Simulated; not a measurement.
# Y/SnS2/Lu: current against voltage

What current flows through Y/SnS2/Lu, and is the curve linear and symmetric? The lower electrode is Y hcp(0001), the upper one Lu hcp(0001); the barrier is SnS2 1T layers (two layers in the relaxed core). In the first transport cell, after relaxation, the nearest pair of electrode and barrier is Y–S at 2.57 Å, along the normal, at the lower face and Lu–S at 2.52 Å, along the normal, at the upper one. All share a net of side 3.66 Å, which strains the lower electrode by +0.0 %, the upper one by +4.0 % and the barrier by -0.5 %, against typed lattice constants near PBE's. The first steps treat the bulk electrodes alone.

Program: an electronic-structure code. Level of theory: PBE+D3(BJ) DFT, plane waves, PAW files, in the first sound run; inputs show where later runs differ. Results are calculated unless marked as measured.

### 1. Starting point

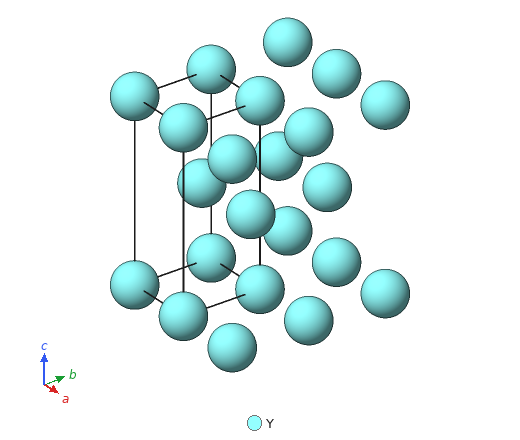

The cell as given, from a free direction (yttrium teal). 2×2×1 cells are drawn. Some periodic images of atoms are drawn too.

Coordinates:

```
Y
1.0
     3.66000    0.00000    0.00000
    -1.83000    3.16965    0.00000
     0.00000    0.00000    5.67000
Y
2
Direct
  0.00000 0.00000 0.00000
  0.33333 0.66667 0.50000
```

### 2. The strained electrode, electrode Y hcp(0001)

The electrode is held to the junction's net and relaxed along the normal; its spacing is used for the ideal lead layers.

input.yaml

```yaml
crystal:
  lattice:
    - [3.66, 0.0, 0.0]
    - [-1.83, 3.1696529779, 0.0]
    - [0.0, 0.0, 5.67]
  atoms:
    - { symbol: "Y", position: [0.0, 0.0, 0.0] }
    - { symbol: "Y", position: [0.3333333333, 0.6666666667, 0.5] }
kpoints:
  mp_grid: { grid: [12, 12, 6] }
scf:
  occupations: { method: fermi_dirac, width: 0.1 }
  max_iter: 150
hamiltonian:
  xc: pbe
  dispersion: d3bj
relax:
  f_tol: 0.01
  max_steps: 40
  cell: { fix: [a, b, angles] }
```

Launch:

```sh
$ dft run input.yaml --threads 4 --pin off --max-ram 16384MiB --backend cpu --events-out ev --progress --plain --runs-dir out
```

Numbers of over 12 decimals in the logs are rounded to 6 here.

The log of the run:

```text
Engine: dft, aarch64-unknown-linux-gnu
Pseudopotentials: kind: paw
Pseudopotential: Y, paw, valence charge 11, recommended cutoff 420 eV (normal), Y.paw
Functional definition: PBE
  parameter kappa = 0.804
  parameter beta = 0.066725
  exchange = pbe_x(kappa = kappa, mu = beta*pi^2/3)
  correlation = pbe_c(beta = beta)
Crystal: 2 atoms, lattice volume = 65.777 Å³
Basis set: ecut = 420 eV, 1267 PW (Γ), exchange–correlation on 50×50×80 points (8 copies of the dense FFT grid, shifted against one another)
Bands: 15, of which v1, the nominal top of the filled ones, is band 11 counted from 1 (10 counted from 0)
Symmetry: 24 space group operations
Space group: P63/mmc (ITA 194), of the structure as read, at distance tolerance 4.0e-5 Å
k-points: 76 of 864
Non-local potential: Y, projectors of the file, l = 0: 3, l = 1: 2, l = 2: 2, l = 3: 1
PAW form: soft (Blöchl's): semilocal exchange-correlation on the pseudo side does not see the compensation charge
PAW one-centre angular grid: Y, 590 points (default); XC on 64 Gauss nodes
Initial density: superposition of atomic densities (neutral atoms: chi_scale 0, normalization atom), corrected by the library's trained network
Initial wavefunctions: pseudopotential atomic-orbital guess
Functional: x = pbe(κ = 0.804, μ = 0.219515), c = pbe(β = 0.066725)
SCF iter   1: F=—  HF=-7698.068058 eV  |F-HF|=—  |Δ(HF+E_count)|=         —  Δρ=1.59e-3  dr2=1.33e-3  ethr=1.77e-3  ⟨swp⟩=4.4  Hψ=4992  notcnv=0
preconditioner: auto → Kerker (q_TF=auto, 2.273 Å⁻¹)  [metal: Δε(μ)=0.020 eV  Ē_g=2.540 eV  σ=0.100 eV  W_gap=0.05  n_scr=22 (ndim 8)  ℏωp=11.2 eV  f_vac=0.000  D(μ)=3.70/eV (n_scr^D=34)]
SCF iter   2: F=—  HF=-7698.068475 eV  |F-HF|=—  |Δ(HF+E_count)|=   4.17e-4  Δρ=1.04e-3  dr2=5.49e-4  ethr=6.06e-6  ⟨swp⟩=2.2  Hψ=2586  notcnv=0
SCF iter   3: F=—  HF=-7698.068835 eV  |F-HF|=—  |Δ(HF+E_count)|=   3.60e-4  Δρ=2.38e-4  dr2=4.95e-5  ethr=2.50e-6  ⟨swp⟩=2.3  Hψ=1489  notcnv=0
SCF iter   4: F=—  HF=-7698.068819 eV  |F-HF|=—  |Δ(HF+E_count)|=   1.58e-5  Δρ=1.38e-4  dr2=8.59e-6  ethr=2.25e-7  ⟨swp⟩=2.6  Hψ=1776  notcnv=0
iter 5 did not close the SCF: its close was put off for the readings that it lacked (scf_convergence_deferred on its scf_iter line)
SCF iter   5: F=-7698.068819 eV  HF=-7698.068819 eV  |F-HF|=3.33e-8  |Δ(HF+E_count)|=   2.16e-8  Δρ=1.13e-5  dr2=4.10e-8  ethr=3.91e-8  ⟨swp⟩=2.0  Hψ=1846  notcnv=0
SCF iter   6: F=-7698.068819 eV  HF=-7698.068819 eV  |F-HF|=4.06e-9  |Δ(HF+E_count)|=   3.90e-8  Δρ=3.63e-6  dr2=6.60e-9  ethr=1.86e-10  ⟨swp⟩=1.8  Hψ=3870  notcnv=0
SCF 1 converged in 6 iterations: F = -7698.068819 eV  dr2 = 6.60e-9
  greatest PAW one-centre occupation: 0.994 electrons in one spin orbital (limit 2), on the Y atom at site 1 (counted from 0), in its partial waves of l = 0
relax step   1: F+E_penalty+E_count = -7698.06881947 eV  Δ(F+E_penalty+E_count) = +0.000e0 eV  max|allowed force component| = 4.626e-18 eV/Å  Δτ_max = 0.0000 Å  P = -1.616 GPa  Ω = 65.777 Å³  fix = [a, b, alpha, beta, gamma]  reactions: a -1.751, b -1.751 GPa  (6 SCF iters, dr2 threshold 1.00e-7 eV, accepted)
Crystal: 2 atoms, lattice volume = 64.817 Å³
Initial density: handed on by an earlier stage of this run
Initial wavefunctions: those handed on with the density
iter 1 solved again at ethr=3.16e-7 eV; its pass at ethr=3.10e-3 eV (dr2=6.95e-5 eV) is discarded
SCF iter   1: F=—  HF=-7698.073542 eV  |F-HF|=—  |Δ(HF+E_count)|=         —  Δρ=4.26e-4  dr2=6.40e-5  ethr=3.16e-7  ⟨swp⟩=2.9  Hψ=8429  notcnv=0
preconditioner: auto → Kerker (q_TF=auto, 2.279 Å⁻¹)  [metal: Δε(μ)=0.021 eV  Ē_g=2.568 eV  σ=0.100 eV  W_gap=0.05  n_scr=10 (ndim 8)  ℏωp=11.3 eV  f_vac=0.000  D(μ)=3.55/eV (n_scr^D=34)]
SCF iter   2: F=—  HF=-7698.073552 eV  |F-HF|=—  |Δ(HF+E_count)|=   1.00e-5  Δρ=2.55e-4  dr2=2.39e-5  ethr=2.91e-7  ⟨swp⟩=1.0  Hψ=1140  notcnv=0
SCF iter   3: F=—  HF=-7698.073560 eV  |F-HF|=—  |Δ(HF+E_count)|=   7.52e-6  Δρ=2.21e-5  dr2=2.42e-7  ethr=1.09e-7  ⟨swp⟩=2.5  Hψ=1741  notcnv=0
SCF iter   4: F=-7698.073560 eV  HF=-7698.073560 eV  |F-HF|=1.12e-9  |Δ(HF+E_count)|=   9.77e-8  Δρ=3.67e-6  dr2=8.34e-9  ethr=9.09e-10  ⟨swp⟩=4.0  Hψ=3643  notcnv=0
SCF 2 converged in 4 iterations: F = -7698.073560 eV  dr2 = 8.34e-9
relax step   2: F+E_penalty+E_count = -7698.07356002 eV  Δ(F+E_penalty+E_count) = -4.741e-3 eV  max|allowed force component| = 4.857e-17 eV/Å  Δτ_max = 0.0000 Å  P = -1.059 GPa  Ω = 64.817 Å³  energy of the carried Pulay correction = +2.285e-5 eV  fix = [a, b, alpha, beta, gamma]  reactions: a -1.481, b -1.481 GPa  (4 SCF iters, dr2 threshold 2.00e-7 eV, accepted)
Crystal: 2 atoms, lattice volume = 64.633 Å³
iter 1 solved again at ethr=6.52e-8 eV; its pass at ethr=3.10e-3 eV (dr2=1.43e-5 eV) is discarded
SCF iter   1: F=—  HF=-7698.073680 eV  |F-HF|=—  |Δ(HF+E_count)|=         —  Δρ=8.29e-5  dr2=2.41e-6  ethr=6.52e-8  ⟨swp⟩=3.4  Hψ=8066  notcnv=0
preconditioner: auto → Kerker (q_TF=auto, 2.280 Å⁻¹)  [metal: Δε(μ)=0.030 eV  Ē_g=2.573 eV  σ=0.100 eV  W_gap=0.07  n_scr=10 (ndim 8)  ℏωp=11.3 eV  f_vac=0.000  D(μ)=3.52/eV (n_scr^D=34)]
SCF iter   2: F=—  HF=-7698.073683 eV  |F-HF|=—  |Δ(HF+E_count)|=   2.55e-6  Δρ=4.96e-5  dr2=9.00e-7  ethr=1.09e-8  ⟨swp⟩=1.2  Hψ=1237  notcnv=0
SCF iter   3: F=-7698.073683 eV  HF=-7698.073683 eV  |F-HF|=3.05e-9  |Δ(HF+E_count)|=   3.29e-7  Δρ=4.66e-6  dr2=1.19e-8  ethr=5.27e-10  ⟨swp⟩=2.6  Hψ=4331  notcnv=0
SCF 3 converged in 3 iterations: F = -7698.073683 eV  dr2 = 1.19e-8
relax step   3: F+E_penalty+E_count = -7698.07368300 eV  Δ(F+E_penalty+E_count) = -1.230e-4 eV  max|allowed force component| = 6.939e-17 eV/Å  Δτ_max = 0.0000 Å  P = -0.949 GPa  Ω = 64.633 Å³  energy of the carried Pulay correction = +2.727e-5 eV  fix = [a, b, alpha, beta, gamma]  reactions: a -1.428, b -1.428 GPa  (3 SCF iters, dr2 threshold 1.16e-7 eV, accepted)
Initial wavefunctions: pseudopotential atomic-orbital guess (no wavefunctions were taken with the density)
iter 1 solved again at ethr=1.49e-7 eV; its pass at ethr=3.10e-3 eV (dr2=3.27e-5 eV) is discarded
SCF iter   1: F=—  HF=-7698.073652 eV  |F-HF|=—  |Δ(HF+E_count)|=         —  Δρ=8.79e-6  dr2=1.59e-8  ethr=1.49e-7  ⟨swp⟩=3.0  Hψ=8564  notcnv=0
eigensolver tolerance schedule: the retry pair's looser diagonalisation over-reported the residual by 2054.96 of it (diagonalisation noise at 0.11 of the residual, at the tolerance the schedule requests for it); recorded, not acted on — ethr = c·dr2/N_el stays at c = 1.0e-1
SCF iter   2: F=—  HF=-7698.073655 eV  |F-HF|=—  |Δ(HF+E_count)|=   2.91e-6  Δρ=4.88e-6  dr2=6.39e-9  ethr=7.23e-11  ⟨swp⟩=2.0  Hψ=2005  notcnv=0
SCF iter   3: F=—  HF=-7698.073655 eV  |F-HF|=—  |Δ(HF+E_count)|=   4.03e-9  Δρ=7.75e-7  dr2=2.08e-10  ethr=2.91e-11  ⟨swp⟩=3.0  Hψ=2053  notcnv=0
SCF iter   4: F=-7698.073655 eV  HF=-7698.073655 eV  |F-HF|=3.64e-12  |Δ(HF+E_count)|=  2.91e-11  Δρ=1.59e-7  dr2=1.23e-11  ethr=1.00e-12  ⟨swp⟩=3.5  Hψ=5167  notcnv=0
SCF 4 converged in 4 iterations: F = -7698.073655 eV  dr2 = 1.23e-11
relax step   4: F+E_penalty+E_count = -7698.07365469 eV  Δ(F+E_penalty+E_count) = +2.831e-5 eV  max|allowed force component| = 7.401e-17 eV/Å  Δτ_max = 0.0000 Å  P = -0.949 GPa  Ω = 64.633 Å³  fix = [a, b, alpha, beta, gamma]  reactions: a -1.428, b -1.428 GPa  stress off target by 8.51e-3 GPa on what of the cell is left free  SCF on the basis re-selected at this cell (its energy is not comparable with the rows above)  (4 SCF iters)
basis re-selected at this cell: Δ(F+E_penalty+E_count) = +2.831e-5 eV, ΔP = +0.000 GPa vs the last step (what re-selecting the basis moved, of the pressure what is left beyond the Pulay correction that the steps carried, after the strain that the cell walked since its last selection, with what the two solves' SCF thresholds leave and, on support functions, any second-order correction that the steps lacked; it is no m [...]
SCF converged after 4 iterations
Free energy (F): -7698.073655 eV
Harris-Foulkes:  -7698.073655 eV  (|F-HF|=3.64e-12)
Internal energy: -7697.958857 eV  (E = F + TS)
E sigma→0 (E₀):  -7698.016256 eV
Entropy (-TS):   -0.114798 eV (-57.399 meV/atom)
Fermi energy:    9.505066 eV
--- Per-component energies (eV) ---
  E_band       = -239.128224
  E_kinetic    = 609.569280
  E_local      = -1218.061802  (includes V_loc(G=0)·N_el)
  E_nonlocal   = 100.337604
  E_hartree    = 386.447790
  E_xc         = -346.008754
  E_vxc        = -397.259272  (∫ρ·V_xc dr)
  E_paw        = -5650.760904  (= ΣΔE_a)
  E_vpaw       = -106.609558  (= ΣTr[D̂ρ^β])
  E_aug_tail   = 0.000006  (compensation charges beyond the density's cutoff)
  E_ewald      = -1578.800572
  E_disp       = -0.681505  (pairwise vdW)
  E_smearing   = -0.114798  (= −TS)
  E_closure    = 0.000000  (closes the sum)
  Σ components = -7698.073655   (vs F -7698.073655, Δ=0.00e0)
--- Forces (eV/Å), atoms counted from 1 ---
  atom   1  Y     -0.00000000    -0.00000000    -0.00000000
  atom   2  Y     -0.00000000     0.00000000     0.00000000
  max |Σ_I F_I| component: 2.78e-17 eV/Å
--- Stress (GPa, compression-positive) ---
       -1.427556      -0.000000       0.000000
       -0.000000      -1.427556      -0.000000
        0.000000      -0.000000       0.008514
  P = ⅓ Tr σ = -0.9489 GPa (-9.489 kbar)
--- Relaxed structure (3 steps of the walk, 3 accepted, 1 SCFs on fresh bases) ---
  F+E_penalty+E_count = -7698.07365469 eV   max|allowed force component| = 7.401e-17 eV/Å   (the final SCF, on the basis selected at the relaxed cell)
  cell:  # Å, volume = 64.6335 Å³
    - [3.660000, 0, 0.0]
    - [-1.830000, 3.169653, 0.0]
    - [0.0, 0.0, 5.571405]
  atoms:
    - { symbol: Y, position: [9.25185853962003e-18, -5.088522196306339e-17, 0.0] }
    - { symbol: Y, position: [0.333333, 0.666667, 0.500000] }
```

Run time: 4 s. Hardware: 4 threads of Arm Neoverse V1, shared host; peak memory 0.39 GiB; 13 s of CPU time.

Relaxation path:

| step | energy less that of the first step (eV) | largest force component (eV/Å) | pressure (GPa) | volume (Å³) |
| --- | --- | --- | --- | --- |
| 1 | 0.0000 | 0.0000 | -1.62 | 65.78 |
| 2 | -0.0047 | 0.0000 | -1.06 | 64.82 |
| 3 | -0.0049 | 0.0000 | -0.95 | 64.63 |
| 4* | -0.0048 | 0.0000 | -0.95 | 64.63 |

Relaxation steps marked * repeat the geometry before them on a plane-wave basis chosen anew for their cell, so energy and pressure can jump there.

Forces are held to the 24 operations that the run works with; a distortion that breaks them can't arise in this run.

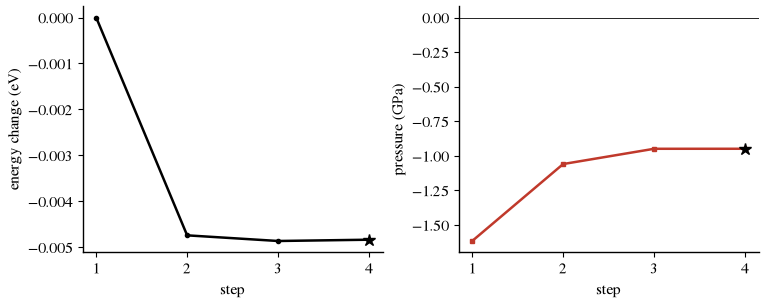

Energy and pressure along the relaxation. Stars mark steps on a basis chosen anew.

| conventional cell, symmetrised | before | after | change |
| --- | --- | --- | --- |
| a (Å) | 3.660 | 3.660 | +0.0 % |
| b (Å) | 3.660 | 3.660 | +0.0 % |
| c (Å) | 5.670 | 5.571 | -1.7 % |
| volume (Å³/atom) | 32.89 | 32.32 | -1.7 % |

Final coordinates:

```cif
data_structure
_symmetry_space_group_name_H-M 'P 1'
_symmetry_Int_Tables_number 1
_cell_length_a 3.6600
_cell_length_b 3.6600
_cell_length_c 5.5714
_cell_angle_alpha 90.000
_cell_angle_beta 90.000
_cell_angle_gamma 120.000
_cell_volume 64.63
loop_
_atom_site_label
_atom_site_type_symbol
_atom_site_fract_x
_atom_site_fract_y
_atom_site_fract_z
_atom_site_occupancy
Y1 Y 0.00000 0.00000 0.00000 1
Y2 Y 0.33333 0.66667 0.50000 1
```

Numbers from this step:

```
free energy  : -7698.0737 eV
Fermi energy : 9.505 eV
pressure     : -0.9489 GPa
```

### 3. The strained electrode, electrode Lu hcp(0001)

System of this step: Lu. The structure is hexagonal, space group P6_3/mmc (No. 194). The conventional cell has a = 3.660 Å, b = 3.660 Å, c = 5.318 Å, α = 90.00°, β = 90.00°, γ = 120.00°. Nearest to Lu lie 12 Lu at 3.40 to 3.66 Å.

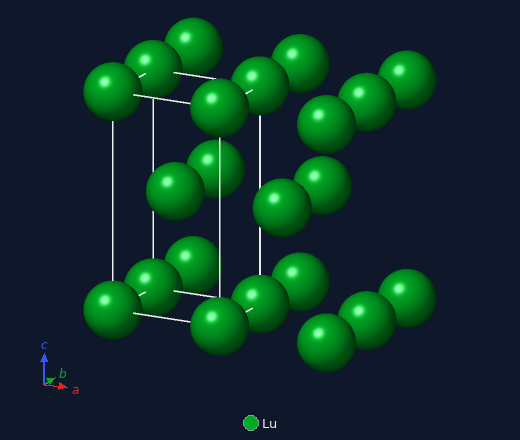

The cell of this step (lutetium green). 2×2×1 cells are drawn. Some periodic images of atoms are drawn too.

The electrode is held to the junction's net and relaxed along the normal; its spacing is used for the ideal lead layers.

input.yaml, the sections that differ from step 2:

```yaml
crystal:
  lattice:
    - [3.66, 0.0, 0.0]
    - [-1.83, 3.1696529779, 0.0]
    - [0.0, 0.0, 5.3177102273]
  atoms:
    - { symbol: Lu, position: [0.0, 0.0, 0.0] }
    - { symbol: Lu, position: [0.3333333333, 0.6666666667, 0.5] }
# kpoints, scf, hamiltonian, relax: as in step 2
```

The log of the run:

```text
band count auto-derived: 31 (N_el = 50.0; filled up to band 25; 30 by the electrons, moments and atoms)
[...]
Crystal: 2 atoms, lattice volume = 61.690 Å³
Basis set: ecut = 420 eV, 1193 PW (Γ), exchange–correlation on 50×50×72 points (8 copies of the dense FFT grid, shifted against one another)
Bands: 31, of which v1, the nominal top of the filled ones, is band 25 counted from 1 (24 counted from 0)
Symmetry: 24 space group operations
[...]
k-points: 76 of 864
[...]
SCF iter   1: F=—  HF=-29465.507601 eV  |F-HF|=—  |Δ(HF+E_count)|=         —  Δρ=1.78e-3  dr2=1.14e-3  ethr=1.77e-3  ⟨swp⟩=5.2  Hψ=10017  notcnv=0
[...]
SCF iter   9: F=-29465.500274 eV  HF=-29465.500274 eV  |F-HF|=5.09e-11  |Δ(HF+E_count)|=   4.90e-8  Δρ=6.49e-7  dr2=8.67e-11  ethr=1.25e-11  ⟨swp⟩=5.9  Hψ=11069  notcnv=0
SCF 1 converged in 9 iterations: F = -29465.500274 eV  dr2 = 8.67e-11
[...]
relax step   1: F+E_penalty+E_count = -29465.50027392 eV  Δ(F+E_penalty+E_count) = +0.000e0 eV  max|allowed force component| = 6.708e-17 eV/Å  Δτ_max = 0.0000 Å  P = -4.050 GPa  Ω = 61.690 Å³  fix = [a, b, alpha, beta, gamma]  reactions: a -5.671, b -5.671 GPa  (9 SCF iters, dr2 threshold 1.00e-7 eV, accepted)
Crystal: 2 atoms, lattice volume = 61.148 Å³
[...]
SCF iter   5: F=-29465.501854 eV  HF=-29465.501854 eV  |F-HF|=3.19e-8  |Δ(HF+E_count)|=   4.76e-8  Δρ=1.52e-5  dr2=9.35e-8  ethr=4.00e-10  ⟨swp⟩=5.8  Hψ=14391  notcnv=0
SCF 2 converged in 5 iterations: F = -29465.501854 eV  dr2 = 9.35e-8
relax step   2: F+E_penalty+E_count = -29465.50185369 eV  Δ(F+E_penalty+E_count) = -1.580e-3 eV  max|allowed force component| = 7.401e-17 eV/Å  Δτ_max = 0.0000 Å  P = -3.722 GPa  Ω = 61.148 Å³  energy of the carried Pulay correction = +1.372e-4 eV  fix = [a, b, alpha, beta, gamma]  reactions: a -5.562, b -5.562 GPa  (5 SCF iters, dr2 threshold 2.00e-7 eV, accepted)
[...]
SCF iter   7: F=-29465.501720 eV  HF=-29465.501720 eV  |F-HF|=7.28e-12  |Δ(HF+E_count)|=  2.18e-11  Δρ=5.76e-8  dr2=8.37e-13  ethr=1.00e-12  ⟨swp⟩=8.3  Hψ=15963  notcnv=0
SCF 3 converged in 7 iterations: F = -29465.501720 eV  dr2 = 8.37e-13
relax step   3: F+E_penalty+E_count = -29465.50171974 eV  Δ(F+E_penalty+E_count) = +1.340e-4 eV  max|allowed force component| = 6.014e-17 eV/Å  Δτ_max = 0.0000 Å  P = -3.724 GPa  Ω = 61.148 Å³  fix = [a, b, alpha, beta, gamma]  reactions: a -5.563, b -5.563 GPa  stress off target by 4.51e-2 GPa on what of the cell is left free  SCF on the basis re-selected at this cell (its energy is not comparable with the rows above)  (7 SCF iters)
[...]
SCF converged after 7 iterations
Free energy (F): -29465.501720 eV
[...]
Internal energy: -29465.395116 eV  (E = F + TS)
E sigma→0 (E₀):  -29465.448418 eV
Entropy (-TS):   -0.106604 eV (-53.302 meV/atom)
Fermi energy:    12.941626 eV
[...]
--- Stress (GPa, compression-positive) ---
       -5.563088      -0.000000       0.000000
       -0.000000      -5.563088       0.000000
        0.000000       0.000000      -0.045132
  P = ⅓ Tr σ = -3.7238 GPa (-37.238 kbar)
--- Relaxed structure (2 steps of the walk, 2 accepted, 1 SCFs on fresh bases) ---
[...]
cell:  # Å, volume = 61.1484 Å³
    - [3.660000, 0, 0.0]
    - [-1.830000, 3.169653, 0.0]
    - [0.0, 0.0, 5.270994]
  atoms:
    - { symbol: Lu, position: [9.251858539620032e-18, -5.0885221963063393e-17, 0.0] }
    - { symbol: Lu, position: [0.333333, 0.666667, 0.5] }
```

The job ended after 7.2 s (4 threads; peak memory 0.44 GiB).

The steps of the relaxation:

| step | energy less that of the first step (eV) | largest force component (eV/Å) | pressure (GPa) | volume (Å³) |
| --- | --- | --- | --- | --- |
| 1 | 0.0000 | 0.0000 | -4.05 | 61.69 |
| 2 | -0.0016 | 0.0000 | -3.72 | 61.15 |
| 3* | -0.0014 | 0.0000 | -3.72 | 61.15 |

Relaxation steps marked * repeat the geometry before them on a plane-wave basis chosen anew for their cell, so energy and pressure can jump there.

Forces are held to the 24 operations that the run works with; a distortion that breaks them can't arise in this run.

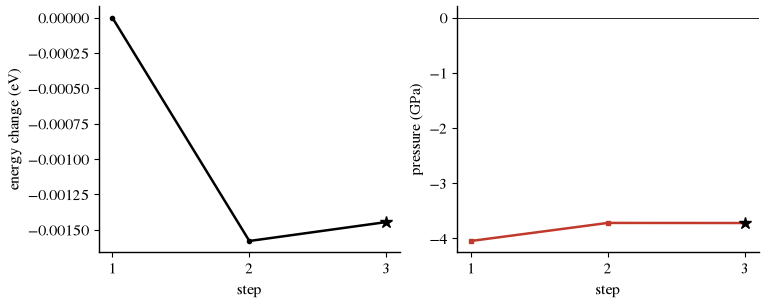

Energy and pressure along the relaxation. Stars mark steps on a basis chosen anew.

| conventional cell, symmetrised | before | after | change |
| --- | --- | --- | --- |
| a (Å) | 3.660 | 3.660 | +0.0 % |
| b (Å) | 3.660 | 3.660 | +0.0 % |
| c (Å) | 5.318 | 5.271 | -0.9 % |
| volume (Å³/atom) | 30.85 | 30.57 | -0.9 % |

The relaxed structure:

```cif
data_structure
_symmetry_space_group_name_H-M 'P 1'
_symmetry_Int_Tables_number 1
_cell_length_a 3.6600
_cell_length_b 3.6600
_cell_length_c 5.2710
_cell_angle_alpha 90.000
_cell_angle_beta 90.000
_cell_angle_gamma 120.000
_cell_volume 61.15
loop_
_atom_site_label
_atom_site_type_symbol
_atom_site_fract_x
_atom_site_fract_y
_atom_site_fract_z
_atom_site_occupancy
Lu1 Lu 0.00000 0.00000 0.00000 1
Lu2 Lu 0.33333 0.66667 0.50000 1
```

This step gave:

| Quantity | Value |
| --- | --- |
| free energy | -29465.5017 eV |
| Fermi energy | 12.94 eV |
| pressure | -3.724 GPa |

(Continued in part 2 of 4.)

[Logs are printed without paths, hosts, clocks, repeated set-up lines and the standing remarks that a program may print on its own settings, such as how far it seeks lower states.]

[Hosts, paths, dates, database ids (printed as entryN), source tags and the programs' standing remarks are cut or masked in the printed files.]
